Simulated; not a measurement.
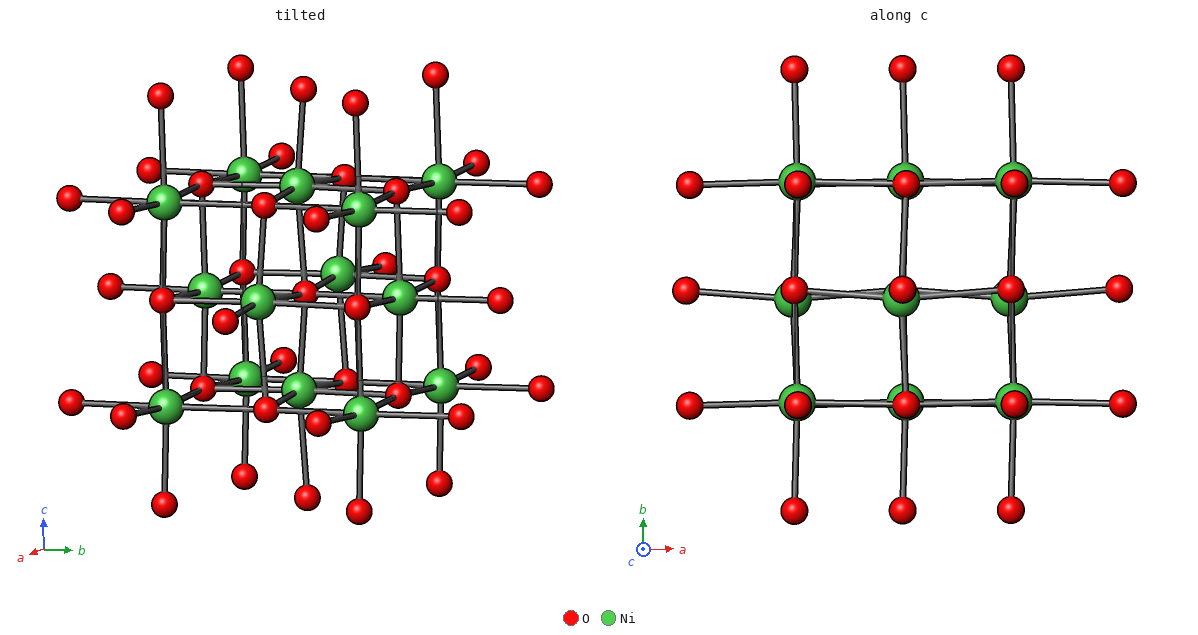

The image is a ball-and-stick drawing of a crystal, viewed slightly off an axis and along the c axis. The parallelepiped is the drawn cell (a repeat of the simulation cell). Some neighbours outside the box are added. Cell: a = 4.09 Å, b = 4.17 Å, c = 4.09 Å, α = 88.62°, β = 88.62°, γ = 89.71°.

Note that this is a known structure type with the cell strained and the atoms shaken on purpose, and that it hasn't been relaxed. It went into a calculation with the program.

Q: Explain the picture.

A: The stoichiometry is NiO. Its symmetry is the lowest possible, P1. It is a distorted form of a face-centred cubic structure, space group Fm-3m (No. 225) within 0.45 Å: rock salt (NaCl type). In the cell are 4 Ni, 4 O, which makes 4 formula units. About every O there are six Ni in a distorted octahedral arrangement at about 2.0 to 2.2 Å. Each Ni has six O in a distorted octahedral arrangement at about 2.0 to 2.2 Å. Some metal-metal contacts may not be counted. The bonds build a three-dimensional framework.

Setup: unnamed code, DFT, PAW plane waves, PBE; an energy cutoff of 420 eV, k-points about 0.38 Å⁻¹ apart, Fermi-Dirac smearing of 0.1 eV, collinear spins.

Q: Which atoms carry magnetic moments in this run, and how do they order?

A: The state reached is ferromagnetic. Sizes: Ni 1.2 to 1.4 μB; net moment 3.2 μB in the run's cell of 4 atoms.

Q: Is it conducting or gapped at this level?

A: No gap: in this calculation bands cross the Fermi level.

Q: What are the atomic charges by Bader's partition?

A: Ni +1.12 e; O -1.12 e.

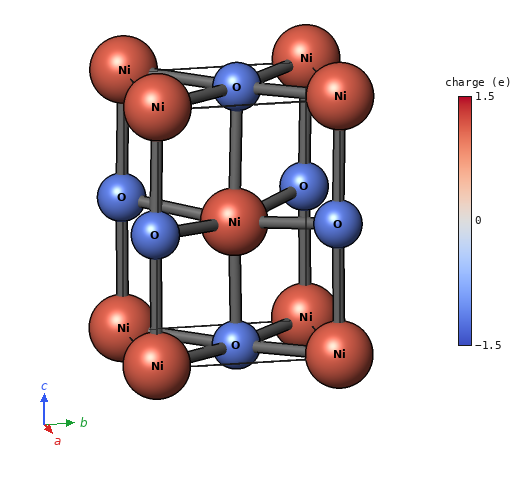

The atoms coloured by those charges. The run's cell of 4 atoms is drawn, so axes and origin can differ from the first picture.

Q: Do the forces and the stress vanish for this geometry?

A: No. The largest force is 1.01 eV/Å, on Ni. The pressure is 15.6 GPa, so the cell would expand.

The run behind this (4 atoms in its input) took 50 s of wall time on one thread (processor not recorded). The program was a development build.
